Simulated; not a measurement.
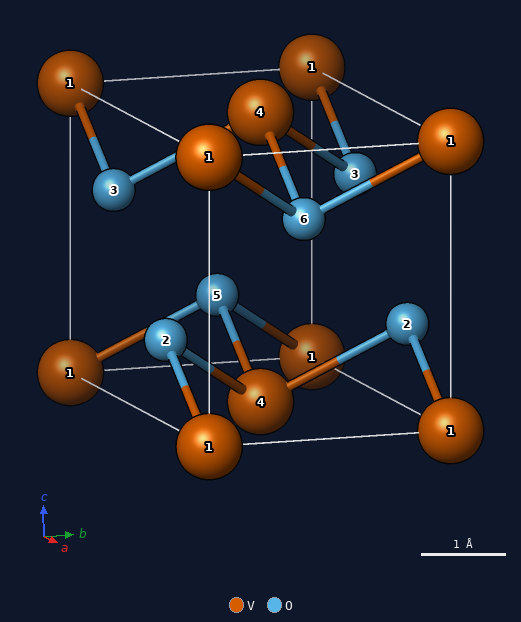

Fig. 1: The input geometry (ball-and-stick view of the cell of the calculation, set on other vectors, seen slightly off an axis; atoms are numbered from 1 in the order of the input). An atom can appear more than once, as a periodic image.

**Run report: VO₂, single-point calculation (part 1 of 2)**

VO₂ (C2/m, 6 atoms in the cell), computed with DFT PBE+U, scalar-relativistic, plane waves, PAW, Ueff = 4 eV on V atom 1 d; Ueff = 4 eV on V atom 4 d, spin-polarised.

The structure was built on a prototype by a generator; it need not be a known phase. It belongs to a series of runs on one base structure; here: random orbitals: harmonics, high filling. Figures and captions count atoms from 1; the log counts them from 0 in places.

## Log
```
Warning: crystal.symmetry: narrowed to the stabiliser of the occupation matrices — unitary ops 4 → 4, anti-unitary 4 → 0; lowered by the specified shells (site 0, l: d), (site 3, l: d); largest admitted image defect 4.4e-16, smallest excluded 9.5e-1 — at a splitting's scale: the group the occupation matrices' own texture admits
V: projections on atomic orbitals take those of the free atom [Ne] 3s2 3p6 3d3 4s2, of charge +0.00 (hamiltonian.pseudopotentials.projection_atoms); the dataset's partial waves leave at most 5.8e-7 of an orbital's norm unspanned inside its sphere
O: projections on atomic orbitals take those of the free atom [He] 2s2 2p4, of charge +0.00 (hamiltonian.pseudopotentials.projection_atoms); the dataset's partial waves leave at most 1.9e-8 of an orbital's norm unspanned inside its sphere
Engine: dft, x86_64-unknown-linux-gnu
Pseudopotentials: kind: paw
Pseudopotential: V, paw, valence charge 13, recommended cutoff 420 eV (normal), V.paw
Pseudopotential: O, paw, valence charge 6, recommended cutoff 420 eV (normal), O.paw
Functional definition: PBE
  parameter kappa = 0.804
  parameter beta = 0.06672455060314922
  exchange = pbe_x(kappa = kappa, mu = beta*pi^2/3)
  correlation = pbe_c(beta = beta)
Crystal: 6 atoms, lattice volume = 53.591 Å³
Basis set: ecut = 420 eV, 1041 PW (Γ), exchange–correlation on 72×80×48 points (8 copies of the dense FFT grid, shifted against one another)
Bands: 32, of which v1, the nominal top of the filled ones, is band 25 counted from 1 (24 counted from 0)
Symmetry: 4 space group operations
Space group: P2/m (ITA 10), of the structure as read, at distance tolerance 3.8e-5 Å
Magnetic group: BNS 10.49 (UNI 56), of the structure as read, at distance tolerance 3.8e-5 Å
k-points: 72 of 245
Non-local potential: V, projectors of the file, l = 0: 3, l = 1: 2, l = 2: 3, l = 3: 1
Non-local potential: O, projectors of the file, l = 0: 2, l = 1: 2, l = 2: 1
PAW form: soft (Blöchl's): semilocal exchange-correlation on the pseudo side does not see the compensation charge
PAW one-centre angular grid: V, 590 points (default); XC on 64 Gauss nodes
PAW one-centre angular grid: O, 110 points (default); XC on 64 Gauss nodes
Initial density: superposition of atomic densities (chi_scale 0.1, normalization cell, long waves kept (reshape's long-wave potential 0.00 eV rms))
Starting moments: Σ|m| = 2 μB on 2 of 6 sites
Starting magnetic order: antiferromagnet; a translation exchanges its spin sublattices: spin-degenerate at every k-point
Initial wavefunctions: pseudopotential atomic-orbital guess
Functional: x = pbe(κ = 0.804, μ = 0.2195149727645171), c = pbe(β = 0.06672455060314922)
SCF iter   1: F=—  HF=-8084.838819 eV  |F-HF|=—  |Δ(HF+E_count)|=         —  Δρ=5.25e-2 (↑5.25e-2 ↓5.24e-2)  dr2=2.80e0  dr2_m=4.18e-1  M=0.000 μB ∫|m|=2.116 μB  β_m=1.00  ethr=3.10e-3  ⟨swp⟩=5.9  Hψ=16448  notcnv=0
preconditioner: auto → none  [insulator: Δε(μ)=0.129 eV  Ē_g=9.374 eV  σ=0.050 eV  W_gap=0.91  n_scr=16 (ndim 8)  ℏωp=29.6 eV  f_vac=0.000  D(μ)=0.04/eV (n_scr^D=0)  ε∞_Penn≈11.0]
SCF iter   2: F=—  HF=-8084.645089 eV  |F-HF|=—  |Δ(HF+E_count)|=   1.94e-1  Δρ=2.78e-2 (↑2.78e-2 ↓2.77e-2)  dr2=9.43e-1  dr2_m=9.96e-3  M=0.000 μB ∫|m|=2.187 μB  β_m=1.00  ethr=3.10e-3  ⟨swp⟩=2.3  Hψ=8728  notcnv=0  defer=216
SCF iter   3: F=—  HF=-8084.703025 eV  |F-HF|=—  |Δ(HF+E_count)|=   5.79e-2  Δρ=2.16e-2 (↑2.16e-2 ↓2.00e-2)  dr2=7.09e-1  dr2_m=4.70e-3  M=0.000 μB ∫|m|=2.130 μB  β_m=0.30  ethr=1.89e-3  ⟨swp⟩=2.3  Hψ=6985  notcnv=0  defer=216
SCF iter   4: F=—  HF=-8084.714159 eV  |F-HF|=—  |Δ(HF+E_count)|=   1.11e-2  Δρ=8.32e-3 (↑8.19e-3 ↓8.32e-3)  dr2=4.71e-2  dr2_m=1.29e-3  M=-0.000 μB ∫|m|=2.149 μB  β_m=0.30  ethr=1.42e-3  ⟨swp⟩=2.3  Hψ=6626  notcnv=0  defer=224
SCF iter   5: F=—  HF=-8084.755372 eV  |F-HF|=—  |Δ(HF+E_count)|=   4.12e-2  Δρ=5.48e-3 (↑5.48e-3 ↓5.16e-3)  dr2=3.78e-2  dr2_m=9.26e-4  M=-0.000 μB ∫|m|=2.142 μB  β_m=0.30  ethr=9.42e-5  ⟨swp⟩=2.1  Hψ=7073  notcnv=0  defer=221
SCF iter   6: F=—  HF=-8084.773239 eV  |F-HF|=—  |Δ(HF+E_count)|=   1.79e-2  Δρ=1.42e-3 (↑1.36e-3 ↓1.42e-3)  dr2=2.36e-3  dr2_m=4.09e-4  M=-0.000 μB ∫|m|=2.142 μB  β_m=0.30  ethr=7.55e-5  ⟨swp⟩=2.0  Hψ=6791  notcnv=0  defer=221
Mixer restart at iter 6: flushing history
SCF iter   7: F=—  HF=-8085.950846 eV  |F-HF|=—  |Δ(HF+E_count)|=         —  Δρ=8.45e-3 (↑8.38e-3 ↓8.45e-3)  dr2=1.47e-1  dr2_m=3.66e-3  M=0.000 μB ∫|m|=2.183 μB  β_m=1.00  ethr=4.72e-6  ⟨swp⟩=3.2  Hψ=9201  notcnv=0  defer=222
SCF iter   8: F=—  HF=-8086.619813 eV  |F-HF|=—  |Δ(HF+E_count)|=   6.69e-1  Δρ=5.37e-3 (↑5.37e-3 ↓5.29e-3)  dr2=2.14e-2  dr2_m=3.11e-3  M=0.000 μB ∫|m|=2.190 μB  β_m=0.30  ethr=4.72e-6  ⟨swp⟩=3.1  Hψ=11088  notcnv=0  defer=220
SCF iter   9: F=—  HF=-8087.006081 eV  |F-HF|=—  |Δ(HF+E_count)|=   3.86e-1  Δρ=7.88e-3 (↑7.88e-3 ↓7.48e-3)  dr2=7.66e-2  dr2_m=7.13e-3  M=0.000 μB ∫|m|=2.220 μB  β_m=1.00  ethr=4.72e-6  ⟨swp⟩=3.0  Hψ=10005  notcnv=0  defer=239
SCF iter  10: F=—  HF=-8087.323841 eV  |F-HF|=—  |Δ(HF+E_count)|=   3.18e-1  Δρ=1.69e-2 (↑1.69e-2 ↓1.59e-2)  dr2=5.32e-1  dr2_m=6.07e-3  M=0.006 μB ∫|m|=2.269 μB  β_m=1.00  ethr=4.72e-6  ⟨swp⟩=3.0  Hψ=10060  notcnv=0  defer=246
SCF iter  11: F=—  HF=-8087.408212 eV  |F-HF|=—  |Δ(HF+E_count)|=   8.44e-2  Δρ=7.00e-3 (↑7.00e-3 ↓6.64e-3)  dr2=8.45e-2  dr2_m=1.49e-3  M=0.001 μB ∫|m|=2.262 μB  β_m=1.00  ethr=4.72e-6  ⟨swp⟩=2.8  Hψ=10279  notcnv=0  defer=251
SCF iter  12: F=—  HF=-8087.526754 eV  |F-HF|=—  |Δ(HF+E_count)|=   1.19e-1  Δρ=1.13e-2 (↑1.13e-2 ↓1.07e-2)  dr2=2.35e-1  dr2_m=2.44e-3  M=0.003 μB ∫|m|=2.283 μB  β_m=1.00  ethr=4.72e-6  ⟨swp⟩=2.1  Hψ=8814  notcnv=0  defer=254
SCF iter  13: F=—  HF=-8087.617938 eV  |F-HF|=—  |Δ(HF+E_count)|=   9.12e-2  Δρ=1.44e-2 (↑1.44e-2 ↓1.37e-2)  dr2=3.82e-1  dr2_m=2.88e-3  M=0.005 μB ∫|m|=2.302 μB  β_m=1.00  ethr=4.72e-6  ⟨swp⟩=2.0  Hψ=8010  notcnv=0  defer=256
SCF iter  14: F=—  HF=-8087.648694 eV  |F-HF|=—  |Δ(HF+E_count)|=   3.08e-2  Δρ=1.25e-2 (↑1.25e-2 ↓1.21e-2)  dr2=2.72e-1  dr2_m=2.07e-3  M=0.003 μB ∫|m|=2.306 μB  β_m=1.00  ethr=4.72e-6  ⟨swp⟩=2.0  Hψ=8843  notcnv=0  defer=254
SCF iter  15: F=—  HF=-8087.683314 eV  |F-HF|=—  |Δ(HF+E_count)|=   3.46e-2  Δρ=1.27e-2 (↑1.27e-2 ↓1.24e-2)  dr2=2.72e-1  dr2_m=2.07e-3  M=0.003 μB ∫|m|=2.313 μB  β_m=1.00  ethr=4.72e-6  ⟨swp⟩=2.0  Hψ=7151  notcnv=0  defer=253
SCF iter  16: F=—  HF=-8087.694322 eV  |F-HF|=—  |Δ(HF+E_count)|=   1.10e-2  Δρ=1.11e-2 (↑1.11e-2 ↓1.09e-2)  dr2=1.90e-1  dr2_m=1.60e-3  M=0.002 μB ∫|m|=2.312 μB  β_m=0.30  ethr=4.72e-6  ⟨swp⟩=2.0  Hψ=8586  notcnv=0  defer=256
Mixer restart at iter 16: flushing history
spin-set hold released at iteration 16 (site moments' squared step at or under half its running peak, from the soft ceiling on): the magnetisation degrees of freedom join the quasi-Newton model from the next iteration; the mixer history was flushed
SCF iter  17: F=—  HF=-8087.704452 eV  |F-HF|=—  |Δ(HF+E_count)|=   1.01e-2  Δρ=1.05e-2 (↑1.05e-2 ↓9.60e-3)  dr2=1.69e-1  dr2_m=2.44e-3  M=0.000 μB ∫|m|=2.267 μB  β_m=0.26  ethr=4.72e-6  ⟨swp⟩=3.6  Hψ=11489  notcnv=0  defer=260
SCF iter  18: F=—  HF=-8087.688864 eV  |F-HF|=—  |Δ(HF+E_count)|=   1.56e-2  Δρ=5.40e-3 (↑5.07e-3 ↓5.40e-3)  dr2=1.73e-2  dr2_m=1.58e-3  M=0.000 μB ∫|m|=2.289 μB  β_m=0.10  ethr=4.72e-6  ⟨swp⟩=2.7  Hψ=10100  notcnv=0  defer=285
SCF iter  19: F=—  HF=-8087.697221 eV  |F-HF|=—  |Δ(HF+E_count)|=   8.36e-3  Δρ=4.60e-3 (↑4.18e-3 ↓4.60e-3)  dr2=1.09e-2  dr2_m=1.64e-3  M=0.000 μB ∫|m|=2.286 μB  β_m=0.19  ethr=4.72e-6  ⟨swp⟩=2.0  Hψ=8191  notcnv=0  defer=285
SCF iter  20: F=—  HF=-8087.719464 eV  |F-HF|=—  |Δ(HF+E_count)|=   2.22e-2  Δρ=2.87e-3 (↑1.90e-3 ↓2.87e-3)  dr2=2.24e-3  dr2_m=1.66e-3  M=0.000 μB ∫|m|=2.280 μB  β_m=0.34  ethr=4.72e-6  ⟨swp⟩=2.0  Hψ=8647  notcnv=0  defer=286
SCF iter  21: F=—  HF=-8087.744308 eV  |F-HF|=—  |Δ(HF+E_count)|=   2.48e-2  Δρ=2.48e-3 (↑1.62e-3 ↓2.48e-3)  dr2=3.02e-3  dr2_m=1.31e-3  M=0.000 μB ∫|m|=2.271 μB  β_m=0.42  ethr=4.48e-6  ⟨swp⟩=2.3  Hψ=8719  notcnv=0  defer=291
SCF iter  22: F=—  HF=-8087.756113 eV  |F-HF|=—  |Δ(HF+E_count)|=   1.18e-2  Δρ=2.24e-3 (↑9.44e-4 ↓2.24e-3)  dr2=1.14e-3  dr2_m=8.79e-4  M=0.000 μB ∫|m|=2.269 μB  β_m=0.71  ethr=4.48e-6  ⟨swp⟩=2.0  Hψ=8430  notcnv=0  defer=294
SCF iter  23: F=—  HF=-8087.765807 eV  |F-HF|=—  |Δ(HF+E_count)|=   9.69e-3  Δρ=1.95e-3 (↑7.41e-4 ↓1.95e-3)  dr2=1.59e-3  dr2_m=5.27e-4  M=0.000 μB ∫|m|=2.274 μB  β_m=0.35  ethr=2.27e-6  ⟨swp⟩=2.0  Hψ=8494  notcnv=0  defer=298
SCF iter  24: F=—  HF=-8087.772399 eV  |F-HF|=—  |Δ(HF+E_count)|=   6.59e-3  Δρ=1.39e-3 (↑3.78e-4 ↓1.39e-3)  dr2=3.40e-4  dr2_m=3.11e-4  M=0.000 μB ∫|m|=2.279 μB  β_m=0.32  ethr=2.27e-6  ⟨swp⟩=2.0  Hψ=8459  notcnv=0  defer=299
SCF iter  25: F=—  HF=-8087.779789 eV  |F-HF|=—  |Δ(HF+E_count)|=   7.39e-3  Δρ=9.30e-4 (↑3.84e-4 ↓9.30e-4)  dr2=1.72e-4  dr2_m=1.43e-4  M=0.000 μB ∫|m|=2.285 μB  β_m=0.63  ethr=6.79e-7  ⟨swp⟩=2.5  Hψ=8758  notcnv=0  defer=300
SCF iter  26: F=—  HF=-8087.784249 eV  |F-HF|=—  |Δ(HF+E_count)|=   4.46e-3  Δρ=1.41e-3 (↑5.53e-4 ↓1.41e-3)  dr2=3.64e-4  dr2_m=3.20e-4  M=0.000 μB ∫|m|=2.285 μB  β_m=0.82  ethr=3.43e-7  ⟨swp⟩=3.0  Hψ=10264  notcnv=0  defer=306
SCF iter  27: F=—  HF=-8087.785121 eV  |F-HF|=—  |Δ(HF+E_count)|=   8.72e-4  Δρ=5.90e-4 (↑2.98e-4 ↓5.90e-4)  dr2=1.19e-4  dr2_m=6.14e-5  M=0.000 μB ∫|m|=2.286 μB  β_m=0.91  ethr=3.43e-7  ⟨swp⟩=2.0  Hψ=8166  notcnv=0  defer=314
SCF iter  28: F=—  HF=-8087.785715 eV  |F-HF|=—  |Δ(HF+E_count)|=   5.94e-4  Δρ=1.16e-3 (↑5.82e-4 ↓1.16e-3)  dr2=2.02e-3  dr2_m=9.90e-5  M=0.000 μB ∫|m|=2.284 μB  β_m=0.61  ethr=2.37e-7  ⟨swp⟩=2.9  Hψ=8490  notcnv=0  defer=314  recentre
SCF iter  29: F=—  HF=-8087.785677 eV  |F-HF|=—  |Δ(HF+E_count)|=   3.79e-5  Δρ=4.21e-4 (↑2.08e-4 ↓4.21e-4)  dr2=7.47e-5  dr2_m=2.83e-5  M=0.000 μB ∫|m|=2.285 μB  β_m=0.64  ethr=2.37e-7  ⟨swp⟩=2.6  Hψ=8043  notcnv=0  defer=316
SCF iter  30: F=—  HF=-8087.785797 eV  |F-HF|=—  |Δ(HF+E_count)|=   1.21e-4  Δρ=2.45e-4 (↑1.92e-4 ↓2.45e-4)  dr2=9.27e-5  dr2_m=3.39e-6  M=0.000 μB ∫|m|=2.286 μB  β_m=0.52  ethr=1.49e-7  ⟨swp⟩=2.2  Hψ=7736  notcnv=0  defer=327
SCF iter  31: F=—  HF=-8087.785766 eV  |F-HF|=—  |Δ(HF+E_count)|=   3.15e-5  Δρ=2.83e-4 (↑5.26e-5 ↓2.83e-4)  dr2=3.09e-5  dr2_m=1.09e-5  M=0.000 μB ∫|m|=2.286 μB  β_m=0.48  ethr=1.49e-7  ⟨swp⟩=2.0  Hψ=6955  notcnv=0  defer=327
SCF iter  32: F=—  HF=-8087.785801 eV  |F-HF|=—  |Δ(HF+E_count)|=   3.47e-5  Δρ=5.39e-5 (↑5.39e-5 ↓3.88e-5)  dr2=1.13e-6  dr2_m=7.42e-7  M=0.000 μB ∫|m|=2.286 μB  β_m=0.64  ethr=6.18e-8  ⟨swp⟩=2.0  Hψ=7579  notcnv=0  defer=327
SCF iter  33: F=—  HF=-8087.785801 eV  |F-HF|=—  |Δ(HF+E_count)|=   2.50e-7  Δρ=5.04e-5 (↑1.29e-5 ↓5.04e-5)  dr2=9.03e-7  dr2_m=3.26e-7  M=0.000 μB ∫|m|=2.285 μB  β_m=0.65  ethr=2.26e-9  ⟨swp⟩=2.4  Hψ=7897  notcnv=0  defer=327
iter 34 did not close the SCF: its close was put off for a magnetic moment that had not settled (scf_convergence_deferred on its scf_iter line)
SCF iter  34: F=-8087.785803 eV  HF=-8087.785803 eV  |F-HF|=2.89e-8  |Δ(HF+E_count)|=   2.24e-6  Δρ=1.04e-5 (↑8.34e-6 ↓1.04e-5)  dr2=4.96e-8  dr2_m=2.71e-8  M=0.000 μB ∫|m|=2.286 μB  β_m=0.73  ethr=2.00e-10  ⟨swp⟩=11.8  Hψ=30409  notcnv=0
iter 35 did not close the SCF: its close was put off for a magnetic moment that had not settled (scf_convergence_deferred on its scf_iter line)
SCF iter  35: F=-8087.785803 eV  HF=-8087.785803 eV  |F-HF|=1.93e-8  |Δ(HF+E_count)|=   9.45e-8  Δρ=6.17e-6 (↑6.17e-6 ↓4.37e-6)  dr2=3.24e-8  dr2_m=7.43e-9  M=0.000 μB ∫|m|=2.286 μB  β_m=0.73  ethr=9.92e-11  ⟨swp⟩=6.2  Hψ=24947  notcnv=0
SCF iter  36: F=-8087.785803 eV  HF=-8087.785803 eV  |F-HF|=1.14e-8  |Δ(HF+E_count)|=   1.11e-8  Δρ=4.01e-6 (↑1.70e-6 ↓4.01e-6)  dr2=1.52e-8  dr2_m=1.29e-9  M=0.000 μB ∫|m|=2.286 μB  ethr=6.47e-11  ⟨swp⟩=5.9  Hψ=24095  notcnv=0
WARN: hamiltonian.hubbard: on 2 of 4 specified blocks the occupation matrix of this SCF's result fails the test of the specified filling. At site 0 ↑ (sites count from 0 in the list of atoms of the cell that this SCF solves) the least filled combination of the orbitals specified full has occupation 0.703, and the fullest combination of the orbitals specified empty has occupation 0.641; the filling counts as kept where the first is at least 0.75 and exceeds the second by more than 0.25. The same holds at site 3 ↓. The state of this SCF's result may not hold the specified filling, though these bounds can also misjudge a state that does. This warning does not say which state is lower in energy, or whether the specified filling is a self-consistent state at all; see hamiltonian.hubbard.sites[].starting_ns, Limitations, and scf.initial_density.shell_occupations in the input reference
SCF 1 converged in 36 iterations: F = -8087.785803 eV  dr2 = 1.52e-8
  greatest PAW one-centre occupation: 1.000 electrons in one spin orbital (limit 2), on the V atom at site 3 (counted from 0), in its partial waves of l = 0
```

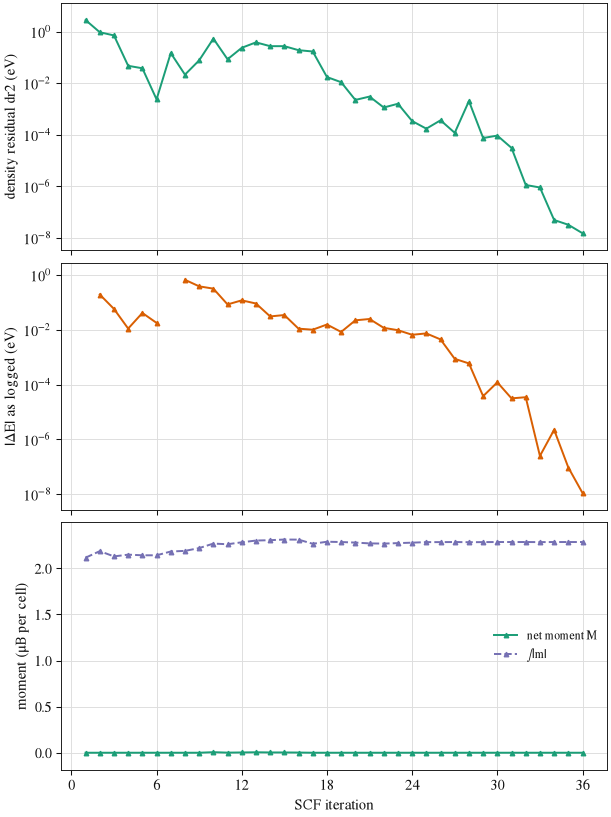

Fig. 2: Convergence of the self-consistent field: density residual dr2, size of the energy change and magnetic moment against the SCF iteration. The residual falls unevenly and jumps up by a factor of two or more 6 times on the way down. The net moment stays at 0.0 μB per cell.

The run behind this (6 atoms in its input) took 4.8 s (wall time) on 4 threads of AMD EPYC 9R45 (Zen 5), with a peak memory of 0.65 GiB. Command: `dft run input.yaml --threads 4 --pin off --max-ram 6144MiB --backend cpu --events-out ev --progress --plain --runs-dir out`. The host was shared with other jobs. The program was a development build.
